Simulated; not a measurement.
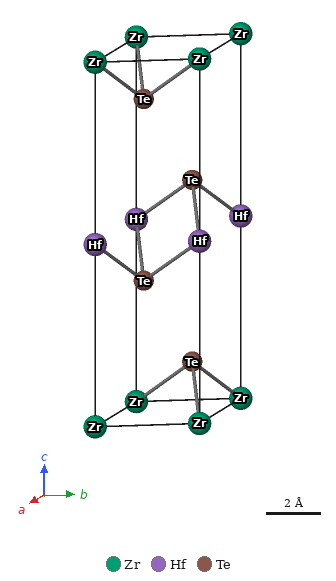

Normal modes of crystalline HfZrTe$_{4}$ (a generated structure), space group P-3m1 (No. 164), at the zone centre. Style: ball-and-stick. Shown: the cell of the calculation, slightly off an axis.

All numbers below come from DFT PBE, scalar-relativistic, plane waves, PAW.

Input
```yaml
crystal:
  lattice:
    - [3.9655257177, 2.88e-08, 0.0]
    - [-1.9827628838, 3.4342459965, 0.0]
    - [0.0, 0.0, 14.2376710452]
  atoms:
    - { symbol: Zr, position: [0.0, 0.0, 0.0] }
    - { symbol: Hf, position: [0.0, 0.0, 0.5] }
    - { symbol: Te, position: [0.3333333333, 0.6666666667, 0.1268963214] }
    - { symbol: Te, position: [0.3333333333, 0.6666666667, 0.6249755942] }
    - { symbol: Te, position: [0.6666666667, 0.3333333333, 0.3750244058] }
    - { symbol: Te, position: [0.6666666667, 0.3333333333, 0.8731036786] }
basis:
  ecutwfc: 420
kpoints:
  mp_grid: { grid: [12, 12, 4] }
hamiltonian:
  xc: pbe
scf:
  occupations: { method: fermi_dirac, width: 0.15 }
output:
  eigenvalues: true
phonons:
  method: dfpt
  eigenvectors: true
  qmesh: [2, 2, 1]
  temperatures: { t_max: 1000, t_step: 100 }
  qpath:
    path:
      - [[0.0, 0.0, 0.0], [0.5, 0.0, 0.0], [0.33333333, 0.33333333, 0.0], [0.0, 0.0, 0.0], [0.0, 0.0, 0.5], [0.5, 0.0, 0.5], [0.33333333, 0.33333333, 0.5], [0.0, 0.0, 0.5]]
      - [[0.5, 0.0, 0.5], [0.5, 0.0, 0.0]]
      - [[0.33333333, 0.33333333, 0.5], [0.33333333, 0.33333333, 0.0]]
    npoints: 8
```

Command:
```bash
dft run input.yaml --threads 4 --pin off --max-ram 8192MiB --backend cpu --events-out ev --progress --plain --runs-dir out
```

The frequencies depend somewhat on the k-mesh and the smearing.

Which optical modes does it have, at what frequencies, and is it stable there?

The calculation's cell holds 6 atoms, so there are 15 optical modes, in 10 levels. The optical modes span 3E_u + 3A₂u + 2E_g + 2A₁g. The lowest is so near zero that its sign isn't certain.

| level | symmetry | frequency (cm⁻¹) | activity |
| --- | --- | --- | --- |
| 1 | E_u | 13 | infrared-active |
| 2 | A₂u | 19 | infrared-active |
| 3 | E_u | 94 | infrared-active |
| 4 | E_g | 95 | Raman-active |
| 5 | E_g | 98 | Raman-active |
| 6 | E_u | 114 | infrared-active |
| 7 | A₁g | 132 | Raman-active |
| 8 | A₁g | 137 | Raman-active |
| 9 | A₂u | 174 | infrared-active |
| 10 | A₂u | 209 | infrared-active |

In this calculation the crystal has no gap, so free carriers would screen its infrared response.

The modes drawn as arrows (one member of each degenerate set), 6 of the levels:

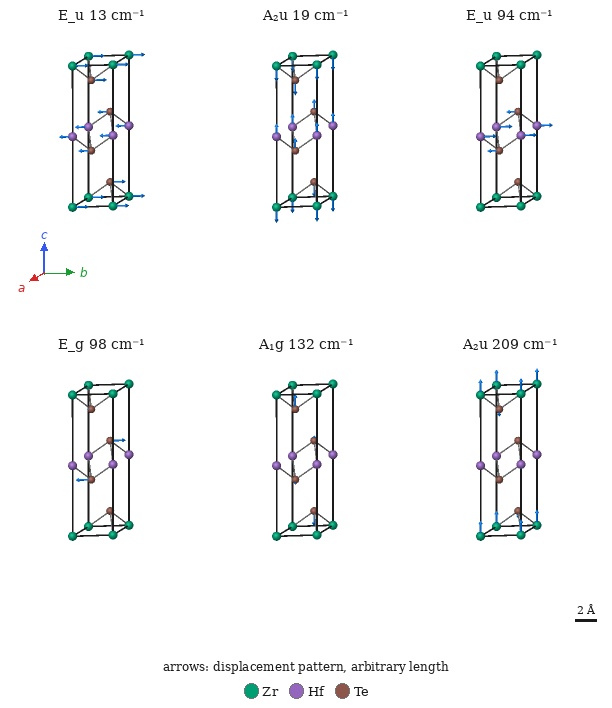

Limits of the set-up: without a dispersion correction the spacing of layers or molecules that only dispersion holds together is unreliable.

Timing: the PBE phonon run behind this took 38 min on 4 threads of Arm Neoverse N1, with a peak memory of 4.9 GiB. The host was shared, and the program was a development build.
